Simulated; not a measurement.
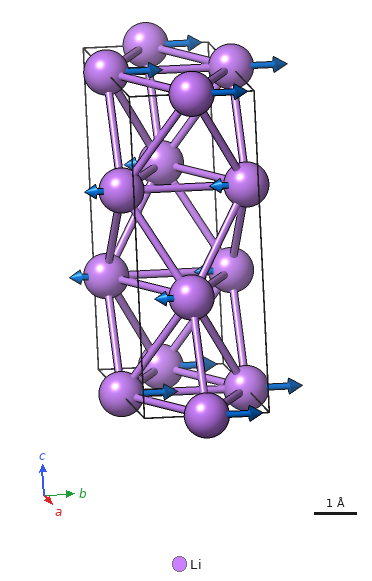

The lowest optical mode of crystalline Li (a generated structure), space group C2/m (No. 12), at the zone centre. The blue arrows give the relative displacements of the atoms. Style: ball-and-stick. Shown: the conventional cell (2 times the calculation's cell), slightly off an axis. Lengths and directions refer to the drawn axes.

All numbers below come from DFT PBE, scalar-relativistic, plane waves, PAW.

Input
```yaml
crystal:
  lattice:
    - [2.6495936989, -1.52818873, 0.0326937925]
    - [2.6495936989, 1.52818873, 0.0326937925]
    - [-1.8480247361, 0.0, 7.4889508415]
  atoms:
    - { symbol: Li, position: [0.2781016887, 0.2781016887, 0.3332954675] }
    - { symbol: Li, position: [0.5, 0.5, 0.0] }
    - { symbol: Li, position: [0.7218983113, 0.7218983113, 0.6667045325] }
basis:
  ecutwfc: 420
kpoints:
  mp_grid: { grid: [18, 18, 6] }
hamiltonian:
  xc: pbe
scf:
  occupations: { method: fermi_dirac, width: 0.15 }
output:
  eigenvalues: true
phonons:
  method: dfpt
  eigenvectors: true
```

Launched with:
```bash
dft run input.yaml --threads 1 --pin off --max-ram 2048MiB --backend cpu --events-out ev --progress --plain --runs-dir out
```

The frequencies depend somewhat on the k-mesh and the smearing.

Is the structure stable against all modes at this point?

Answer. Yes: this softest mode has a real frequency, and so have all others here. That speaks for this wave vector alone: the rest of the zone isn't judged here. This is the A_u mode at 106 cm⁻¹, the lowest optical level, infrared-active by symmetry. The Li (2b) sublattice moves against the Li (4i) sublattice, along b. In this calculation the crystal has no gap, so free carriers would screen its infrared response.

The PBE phonon run behind this took 2 min (wall time) on one thread of Arm Neoverse V2, with a peak memory of 1.1 GiB. The host was shared, so the time is rough. The program was a development build.
